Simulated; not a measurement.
# Run report: CdAs$_{2}$, single-point calculation

CdAs$_{2}$ (6 atoms in the cell), computed with DFT, PBE, norm-conserving pseudopotentials, the program's default files, scalar-relativistic, no spin polarisation.

It belongs to a series of runs on one base structure; here: reactant 1, norm-conserving files.

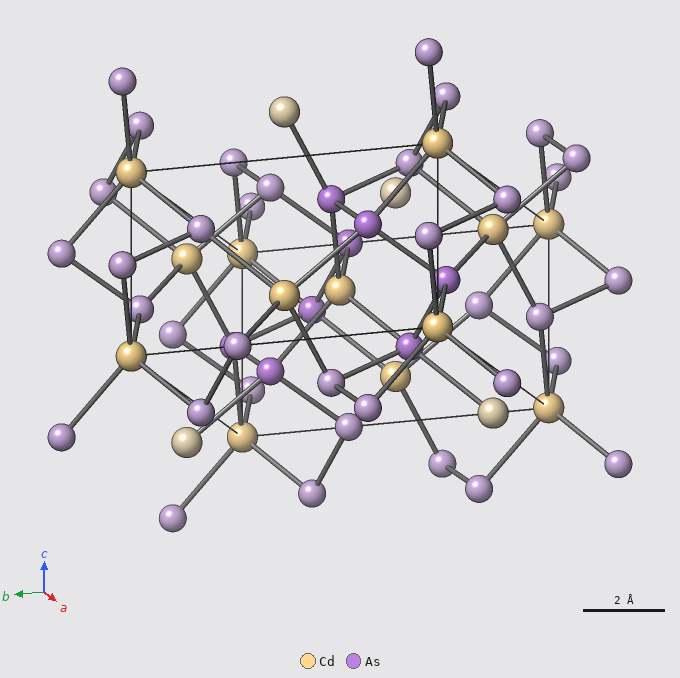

Fig. 1: The structure as given in the input (ball-and-stick view of the cell 2 times as large as that of the calculation, set on its symmetry axes, seen at an oblique angle; neighbours outside the cell are drawn fainter). Near neighbours in the crystal (not all of them lie inside the picture): Cd has 4 As at 2.75 Å; As has 2 As at 2.47 Å and 2 Cd at 2.75 Å.

Input
```yaml
crystal:
  lattice:
    - [-4.0712668416, 4.0712668416, 2.3789837306]
    - [4.0712668416, -4.0712668416, 2.3789837306]
    - [4.0712668416, 4.0712668416, -2.3789837306]
  atoms:
    - { symbol: Cd, position: [0.75, 0.25, 0.5] }
    - { symbol: Cd, position: [0.0, 0.0, 0.0] }
    - { symbol: As, position: [0.375, 0.5629648849, 0.6879648849] }
    - { symbol: As, position: [0.3129648849, 0.125, 0.6879648849] }
    - { symbol: As, position: [0.875, 0.6870351151, 0.3120351151] }
    - { symbol: As, position: [0.4370351151, 0.625, 0.3120351151] }
kpoints:
  mp_grid: { grid: [8, 8, 8] }
scf:
  occupations: { method: fermi_dirac, width: 0.05 }
hamiltonian:
  xc: pbe
  pseudopotentials: { kind: nc }
output:
  forces: true
  stress: true
  eigenvalues: true
```

Hardware: 2 threads of AMD EPYC (Zen 5), 32 GiB of memory available, shared host.

Run as:
```bash
dft run input.yaml --threads 2 --pin off --max-ram 5120MiB --backend cpu --events-out ev --progress --plain --runs-dir out
```

Output
```
Engine: dft, x86_64-unknown-linux-gnu
Pseudopotentials: kind: nc
Pseudopotential: Cd, nc, valence charge 20, recommended cutoff 1071 eV (normal), Cd.nc.paw
Pseudopotential: As, nc, valence charge 15, recommended cutoff 1142.878222 eV (normal), As.nc.paw
Functional definition: PBE
  parameter kappa = 0.804
  parameter beta = 0.06672455060314922
  exchange = pbe_x(kappa = kappa, mu = beta*pi^2/3)
  correlation = pbe_c(beta = beta)
Crystal: 6 atoms, lattice volume = 157.729 Å³
Basis set: ecut = 1142.878222 eV, 13837 PW (Γ), exchange–correlation on 144×144×144 points (8 copies of the dense FFT grid, shifted against one another)
Bands: 60, of which v1, the nominal top of the filled ones, is band 50 counted from 1 (49 counted from 0)
Symmetry: 8 space group operations
Space group: I4122 (ITA 98), of the structure as read, at distance tolerance 5.4e-5 Å
k-points: 59 of 512 (time reversal used)
Non-local potential: Cd, projectors of the file, l = 0: 2, l = 1: 2, l = 2: 2, l = 3: 1
Non-local potential: As, projectors of the file, l = 0: 2, l = 1: 2, l = 2: 2
Initial density: superposition of atomic densities (chi_scale 0.1, normalization cell, long waves kept (reshape's long-wave potential 0.03 eV rms))
Initial wavefunctions: pseudopotential atomic-orbital guess
Functional: x = pbe(κ = 0.804, μ = 0.2195149727645171), c = pbe(β = 0.06672455060314922)
SCF iter   1: F=—  HF=-21080.523401 eV  |F-HF|=—  |Δ(HF+E_count)|=         —  Δρ=4.07e-2  dr2=2.10e0  ethr=3.10e-3  ⟨swp⟩=7.6  Hψ=14326  notcnv=0  defer=17
preconditioner: auto → Resta (q_TF=auto, 2.529 Å⁻¹)  ε∞=4.2  [insulator: Δε(μ)=0.187 eV  Ē_g=11.012 eV  σ=0.050 eV  W_gap=0.52  n_scr=44 (ndim 8)  ℏωp=19.6 eV  f_vac=0.105  D(μ)=0.08/eV (n_scr^D=0)  ε∞_Penn≈4.2]
SCF iter   2: F=—  HF=-21079.908846 eV  |F-HF|=—  |Δ(HF+E_count)|=   6.15e-1  Δρ=1.62e-2  dr2=3.21e-1  ethr=2.10e-3  ⟨swp⟩=3.3  Hψ=6647  notcnv=0  defer=154
SCF iter   3: F=—  HF=-21079.839123 eV  |F-HF|=—  |Δ(HF+E_count)|=   6.97e-2  Δρ=5.20e-3  dr2=3.24e-2  ethr=3.21e-4  ⟨swp⟩=3.3  Hψ=8051  notcnv=0  defer=95
automatic band count: iteration 3 solves 59 bands in place of 60: the levels show a gap, and the empty bands left out lie too high to hold charge; the band table lists the bands solved (type scf.n_extra_bands for more)
SCF iter   4: F=—  HF=-21079.838266 eV  |F-HF|=—  |Δ(HF+E_count)|=   8.57e-4  Δρ=8.94e-4  dr2=1.57e-3  ethr=3.24e-5  ⟨swp⟩=1.1  Hψ=3979  notcnv=0  defer=94
SCF iter   5: F=—  HF=-21079.838967 eV  |F-HF|=—  |Δ(HF+E_count)|=   7.01e-4  Δρ=2.84e-4  dr2=1.53e-4  ethr=1.57e-6  ⟨swp⟩=2.4  Hψ=5552  notcnv=0  defer=94
SCF iter   6: F=—  HF=-21079.839175 eV  |F-HF|=—  |Δ(HF+E_count)|=   2.08e-4  Δρ=9.35e-5  dr2=1.96e-5  ethr=1.53e-7  ⟨swp⟩=2.0  Hψ=4647  notcnv=0  defer=94
SCF iter   7: F=—  HF=-21079.840185 eV  |F-HF|=—  |Δ(HF+E_count)|=   1.01e-3  Δρ=3.07e-5  dr2=2.55e-6  ethr=1.96e-8  ⟨swp⟩=2.0  Hψ=5840  notcnv=0  defer=94
SCF iter   8: F=—  HF=-21079.840189 eV  |F-HF|=—  |Δ(HF+E_count)|=   4.19e-6  Δρ=1.07e-5  dr2=2.16e-7  ethr=2.55e-9  ⟨swp⟩=3.0  Hψ=6969  notcnv=0  defer=94
SCF iter   9: F=-21079.840189 eV  HF=-21079.840189 eV  |F-HF|=1.45e-8  |Δ(HF+E_count)|=   2.94e-7  Δρ=2.48e-6  dr2=8.18e-9  ethr=1.00e-10  ⟨swp⟩=13.6  Hψ=18233  notcnv=0
SCF 1 converged in 9 iterations: F = -21079.840189 eV  dr2 = 8.18e-9
```

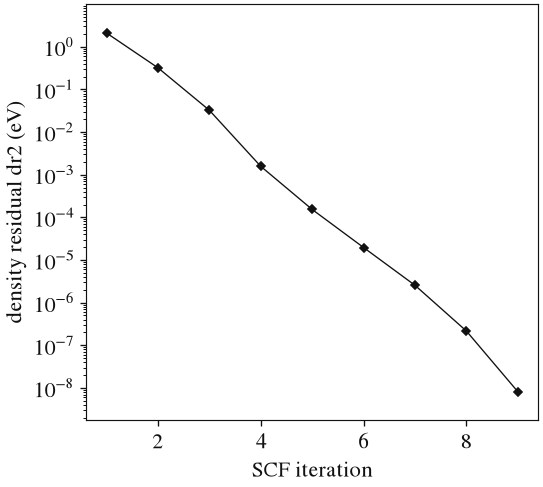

Fig. 2: Convergence of the self-consistent field: density residual dr2 against the SCF iteration. The residual falls at every step.

```
SCF converged after 9 iterations
Free energy (F): -21079.840189 eV
Harris-Foulkes:  -21079.840189 eV  (|F-HF|=1.45e-8)
Internal energy: -21079.839799 eV  (E = F + TS)
E sigma→0 (E₀):  -21079.839994 eV
Entropy (-TS):   -0.000390 eV (-0.065 meV/atom)
Fermi energy:    8.710872 eV
--- Per-component energies (eV) ---
  E_band       = -2006.123123
  E_kinetic    = 11547.655135
  E_local      = -20768.646493  (includes V_loc(G=0)·N_el)
  E_nonlocal   = -4205.318224
  E_hartree    = 7155.463341
  E_xc         = -3904.834146
  E_vxc        = -2890.739658  (∫ρ·V_xc dr)
  E_ewald      = -10904.159413
  E_smearing   = -0.000390  (= −TS)
  E_closure    = -0.000000  (closes the sum)
  Σ components = -21079.840189   (vs F -21079.840189, Δ=0.00e0)
--- Forces (eV/Å), atoms counted from 1 ---
  atom   1  Cd    -0.00000000    -0.00000000     0.00000000
  atom   2  Cd    -0.00000000     0.00000000     0.00000000
  atom   3  As     0.01093004     0.00000000     0.00000000
  atom   4  As    -0.00000000     0.01093004     0.00000000
  atom   5  As    -0.01093004     0.00000000     0.00000000
  atom   6  As    -0.00000000    -0.01093004     0.00000000
  max |Σ_I F_I| component: 6.59e-17 eV/Å
--- Stress (GPa, compression-positive) ---
        0.007910       0.000000       0.000000
        0.000000       0.007910       0.000000
        0.000000       0.000000       0.004400
  P = ⅓ Tr σ = 0.0067 GPa (0.067 kbar)
--- Band table (eV; the first three rows and the last of 59) ---
  k-point 0: bands = ["-93.6874", "-93.6874", "-54.7468", "-54.7468", "-54.7328", "-54.7328", "-54.7274", "-54.7274", "-26.8089", "-26.7755", "-26.7700", "-26.7700", "-26.7269", "-26.7163", "-26.7163", "-26.6943", "-26.6943", "-26.6828", "-26.6782", "-26.6567", "-26.6498", "-26.6455", "-26.6365", "-26.6365", "-26.6307", "-26.6217", "-26.6217", "-26.6196", "-4.4125", "-1.8081", "-1.8081", "-0.0726", "0.2451", "0.2569", "0.2569", "0.3411", "0.4052", "0.4466", "0.4551", "0.5398", "0.5398", "1.8637", "3.5356", "4.6468", "6.1669", "6.1669", "6.6199", "6.6608", "7.7356", "7.7356", "8.7839", "11.5543", "11.7924", "11.7924", "12.9711", "12.9711", "13.5066", "13.9980", "14.0026"]
  k-point 1: bands = ["-93.6874", "-93.6874", "-54.7468", "-54.7468", "-54.7328", "-54.7328", "-54.7274", "-54.7274", "-26.8088", "-26.7754", "-26.7700", "-26.7699", "-26.7268", "-26.7163", "-26.7162", "-26.6943", "-26.6943", "-26.6829", "-26.6782", "-26.6567", "-26.6499", "-26.6455", "-26.6366", "-26.6366", "-26.6307", "-26.6217", "-26.6217", "-26.6197", "-4.3836", "-1.8892", "-1.7939", "-0.0891", "0.2343", "0.2517", "0.2798", "0.3423", "0.3871", "0.4363", "0.4561", "0.5388", "0.5601", "1.8398", "3.6212", "4.6969", "6.1228", "6.2189", "6.6746", "6.7181", "7.6302", "7.6806", "8.9523", "11.4621", "11.7186", "12.1325", "12.6630", "13.0045", "13.5820", "13.7101", "13.9912"]
  k-point 2: bands = ["-93.6874", "-93.6874", "-54.7468", "-54.7468", "-54.7328", "-54.7328", "-54.7274", "-54.7274", "-26.8085", "-26.7753", "-26.7701", "-26.7697", "-26.7268", "-26.7165", "-26.7161", "-26.6944", "-26.6943", "-26.6829", "-26.6781", "-26.6566", "-26.6502", "-26.6456", "-26.6367", "-26.6366", "-26.6307", "-26.6219", "-26.6216", "-26.6198", "-4.3080", "-2.0828", "-1.7579", "-0.1339", "0.2275", "0.2419", "0.3134", "0.3410", "0.3595", "0.4150", "0.4615", "0.5342", "0.5900", "1.7903", "3.8093", "4.8314", "6.0871", "6.2545", "6.7387", "6.9482", "7.4422", "7.5946", "9.3804", "11.2405", "11.3488", "12.3563", "12.4955", "13.0827", "13.3202", "13.9703", "14.0193"]
  k-point 58: bands = ["-93.6874", "-93.6874", "-54.7469", "-54.7467", "-54.7328", "-54.7328", "-54.7275", "-54.7274", "-26.8074", "-26.7747", "-26.7695", "-26.7695", "-26.7266", "-26.7164", "-26.7164", "-26.6946", "-26.6946", "-26.6830", "-26.6778", "-26.6562", "-26.6512", "-26.6456", "-26.6369", "-26.6369", "-26.6308", "-26.6221", "-26.6221", "-26.6202", "-3.9366", "-2.2636", "-2.2636", "-0.3737", "0.1395", "0.3425", "0.3425", "0.3548", "0.4030", "0.4030", "0.4118", "0.6200", "0.6200", "1.4479", "4.7426", "4.7426", "5.4495", "7.1070", "7.7312", "7.7312", "8.1278", "8.5675", "9.4111", "10.1620", "10.1620", "11.3140", "11.3140", "11.7555", "11.9510", "14.6832", "14.9533"]
```

Key numbers

| quantity | value |
| --- | --- |
| outcome | converged |
| space group (tolerance 0.01 Å) | I4₁22 (98) |
| electrons treated | 100 |
| free energy | −21079.8402 eV |
| Fermi energy | 8.711 eV |
| pressure | 0.01 GPa |
| largest force (length of the vector) | 0.011 eV/Å |
| wall time | 36 s (CPU time 70 s) |
| peak memory | 1.6 GiB |
